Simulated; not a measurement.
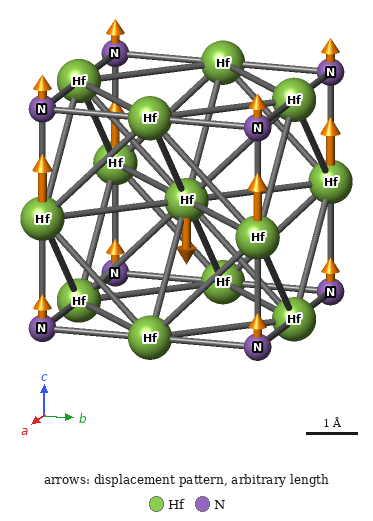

One vibrational mode of a crystal of Hf4N (a generated structure) at the zone centre. Displacements are drawn as orange arrows; their common scale and sign are arbitrary. A ball-and-stick model of the cell of the calculation, seen slightly off an axis.

All numbers below come from DFT PBE, scalar-relativistic, plane waves, PAW.

Input
```yaml
crystal:
  lattice:
    - [4.5152076564, 0.0, 0.0]
    - [0.0, 4.5152076564, 0.0]
    - [0.0, 0.0, 4.5152076564]
  atoms:
    - { symbol: Hf, position: [0.5, 0.0, 0.0] }
    - { symbol: Hf, position: [0.0, 0.5, 0.0] }
    - { symbol: Hf, position: [0.0, 0.0, 0.5] }
    - { symbol: Hf, position: [0.5, 0.5, 0.5] }
    - { symbol: "N", position: [0.0, 0.0, 0.0] }
basis:
  ecutwfc: 420
kpoints:
  mp_grid: { grid: [8, 8, 8] }
hamiltonian:
  xc: pbe
scf:
  occupations: { method: fermi_dirac, width: 0.15 }
output:
  eigenvalues: true
phonons:
  method: dfpt
  eigenvectors: true
```

Launched with:
```bash
dft run input.yaml --threads 1 --pin off --max-ram 3072MiB --backend cpu --events-out ev --progress --plain --runs-dir out
```

The frequencies depend somewhat on the k-mesh and the smearing.

Q: Describe the mode and give its frequency.

A: This is the T₁u mode (triply degenerate; one member of the set is drawn) at 139 cm⁻¹, optical level 3 of 4, counted from below, infrared-active by symmetry. All motion is along c; the kinetic energy is shared as Hf 99 %, N 1 %. In this calculation the crystal has no gap, so free carriers would screen its infrared response.

The PBE phonon run behind this took 8.1 min of wall time on one thread of Arm Neoverse V2, with a peak memory of 2.1 GiB. The host was shared with other jobs. The program was a development build.
